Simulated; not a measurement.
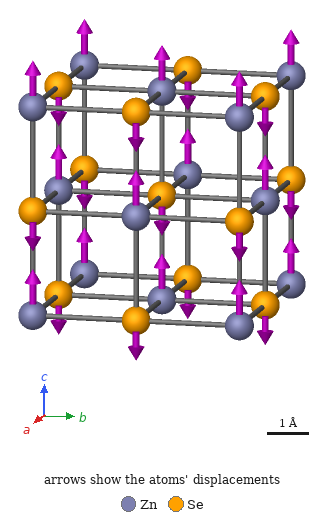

The lowest optical mode of solid ZnSe (a generated structure) at a fixed volume, space group Fm-3m (No. 225), at the zone centre. The purple arrows are the displacements of the atoms (eigenvector over the root of the mass), of arbitrary overall length and sign. A ball-and-stick model of the conventional cell (4 times the calculation's cell), seen slightly off an axis. Lengths and directions refer to the drawn axes.

Theory: DFT PBEsol, scalar-relativistic, plane waves, PAW.

Input
```yaml
crystal:
  lattice:
    - [0.0, 2.6062, 2.6062]
    - [2.6062, 0.0, 2.6062]
    - [2.6062, 2.6062, 0.0]
  atoms:
    - { symbol: Zn, position: [0.0, 0.0, 0.0] }
    - { symbol: Se, position: [0.5, 0.5, 0.5] }
basis:
  ecutwfc: 420
kpoints:
  mp_grid: { grid: [14, 14, 14] }
hamiltonian:
  xc: pbesol
scf:
  occupations: { method: fermi_dirac, width: 0.15 }
output:
  eigenvalues: true
phonons:
  method: dfpt
  eigenvectors: true
```

Launched with:
```bash
dft run input.yaml --threads 1 --pin off --max-ram 1228MiB --backend cpu --events-out ev --progress --plain --runs-dir out
```

The frequencies depend somewhat on the k-mesh and the smearing.

Q: Is the structure stable against all modes at this point?

A: Yes: this softest mode has a real frequency, and so have all others here. That speaks for this wave vector alone: the rest of the zone isn't judged here. This is the T₁u mode (triply degenerate; one member of the set is drawn) at 106 cm⁻¹, the only optical level, infrared-active by symmetry. The Zn sublattice moves against the Se sublattice, along c; it stretches short Se–Zn bonds (2.61 Å); the kinetic energy is shared as Zn 55 %, Se 45 %. In this calculation the crystal has no gap, so free carriers would screen its infrared response.

Time and hardware: the PBEsol phonon run behind this took 88 s of wall time on one thread of Arm Neoverse N1, with a peak memory of 0.74 GiB. The host was shared, and the program was a development build.
